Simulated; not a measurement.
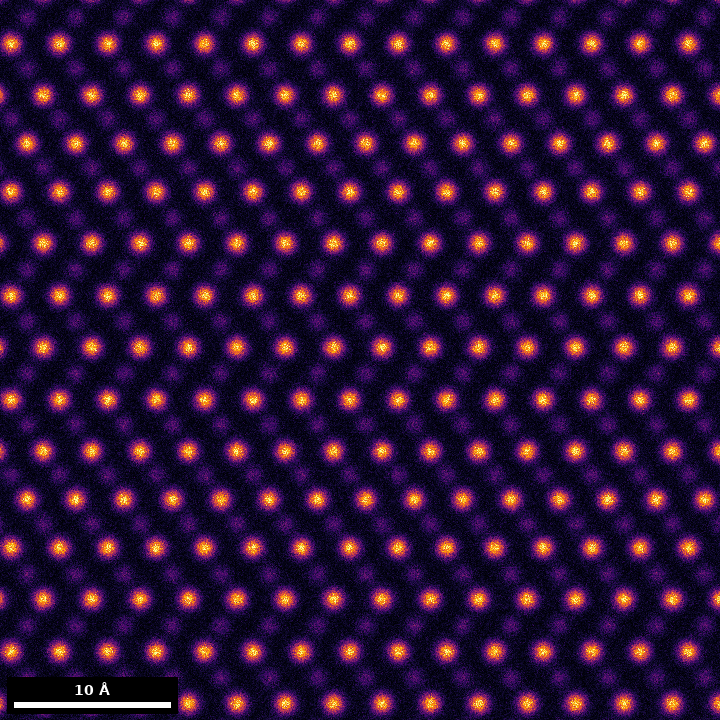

Dark-field STEM-like image of ZrS (P-3m1, No. 164). The image is simulated as a sum over atoms of Z^1.7, blurred by a 0.94 Å probe (no channelling). The probe carries 25 % of its weight in a tail 2.5 times as wide. Shot noise was added. Structure: the end point of a relaxation with DFT PBE, scalar-relativistic, plane waves, PAW; the starting structure was generated, so it need not be a known form of this composition.

```cif
data_structure
_symmetry_space_group_name_H-M 'P-3m1'
_symmetry_Int_Tables_number 164
_cell_length_a 3.5698
_cell_length_b 3.5698
_cell_length_c 22.7490
_cell_angle_alpha 90.000
_cell_angle_beta 90.000
_cell_angle_gamma 120.000
_cell_volume 251.06
loop_
_atom_site_label
_atom_site_type_symbol
_atom_site_symmetry_multiplicity
_atom_site_Wyckoff_symbol
_atom_site_fract_x
_atom_site_fract_y
_atom_site_fract_z
_atom_site_occupancy
Zr1 Zr 2 d 0.33333 0.66667 0.78007 1
S1 S 2 c 0.00000 0.00000 0.85426 1
Zr2 Zr 2 d 0.66667 0.33333 0.92724 1
S2 S 1 a 0.00000 0.00000 0.00000 1
S3 S 2 c 0.00000 0.00000 0.28983 1
Zr3 Zr 2 d 0.33333 0.66667 0.36430 1
S4 S 2 d 0.66667 0.33333 0.43111 1
Zr4 Zr 1 b 0.00000 0.00000 0.50000 1
```

Along which zone axis is the crystal seen: [201], [210], [100] or [310]? (Directions equivalent by symmetry count as one.)

[100]. The projected cells are 3.41 × 3.53 Å, 119° for [201]; 1.78 × 22.75 Å, 90° for [210]; 3.09 × 22.75 Å, 90° for [100]; 1.17 × 22.75 Å, 90° for [310], and the image repeats as the [100] one does.

The PBE cell relaxation behind this (14 atoms in its input) took 2.8 min (wall time) on one thread of Intel Xeon 6975P-C (Granite Rapids), with a peak memory of 0.92 GiB. Command: `dft run input.yaml --threads 1 --pin off --max-ram 2560MiB --backend cpu --events-out ev --progress --plain --runs-dir out`. The host was shared with other jobs. The program was a development build.
